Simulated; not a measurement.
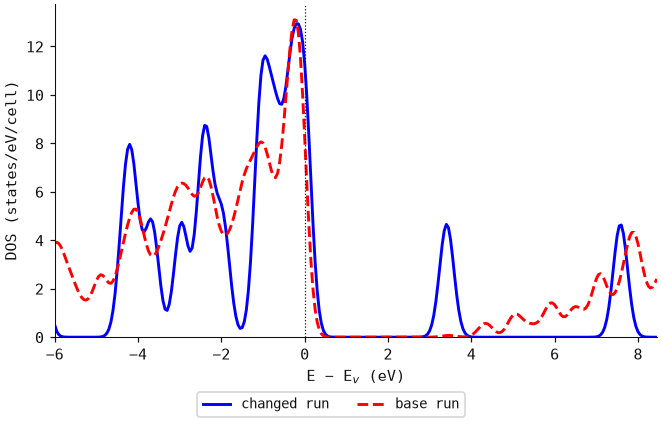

Densities of states of two runs on Ga2O3, space group Cmc2_1 (No. 36), 10 atoms in the cell, each from its own valence-band top, built from the levels of each run's k mesh with Gaussians 0.4 eV wide, which blur the band edges.

Input of the base run:

```
crystal:
  lattice:
    - [2.7812, 4.704466, 0.0]
    - [2.7812, -4.704466, 0.0]
    - [0.0, 0.0, -4.978788]
  atoms:
    - { symbol: O, position: [0.2475, 0.2475, 0.5] }
    - { symbol: O, position: [0.7525, 0.7525, 0.0] }
    - { symbol: O, position: [0.6609, 0.0787, 0.4198] }
    - { symbol: O, position: [0.3391, 0.9213, 0.9198] }
    - { symbol: O, position: [0.9213, 0.3391, 0.9198] }
    - { symbol: O, position: [0.0787, 0.6609, 0.4198] }
    - { symbol: Ga, position: [0.3252, 0.996, 0.5665] }
    - { symbol: Ga, position: [0.6748, 0.004, 0.0665] }
    - { symbol: Ga, position: [0.004, 0.6748, 0.0665] }
    - { symbol: Ga, position: [0.996, 0.3252, 0.5665] }
  symmetry: { tolerance: 0.0003 }
kpoints:
  mp_grid: { grid: [4, 4, 4], shift: [0, 0, 0] }
magnetization:
  spin_polarized: false
scf:
  occupations: { method: fermi_dirac, width: 0.0229 }
hamiltonian:
  pseudopotentials: { kind: paw }
  xc: pbe
basis:
  ecutwfc: 420
output:
  forces: true
  stress: true
  eigenvalues: true
```

Run as:
```bash
dft run input.yaml --threads 1 --pin off --max-ram 2560MiB --backend cpu --events-out ev --progress --plain --runs-dir out
```

The second run changes kpoints.mp_grid.grid from [4, 4, 4] to [1, 1, 1].

> What does the change do to the electronic structure?

The base run has a gap of 3.46 eV on its mesh; the changed run has a gap of 3.41 eV on its mesh. The coarser mesh has fewer levels, so its curve breaks up into taller, sparser peaks. The free energy rises by 141 meV an atom. The changed setting is too loose to trust, so the base run is the one to use.

On the base run: The structure was built from a prototype or by substitution, so it need not be a known phase. The atoms aren't at rest in this cell (largest force 2.9 eV/Å), so the relaxed material can differ.

Run times: of two timed runs behind this (inputs of 10 atoms), the shorter took 1.1 s of wall time and the longer 11 s, on one thread of Intel Xeon Platinum 8375C (Ice Lake). The hosts were shared with other jobs. The program was a development build.
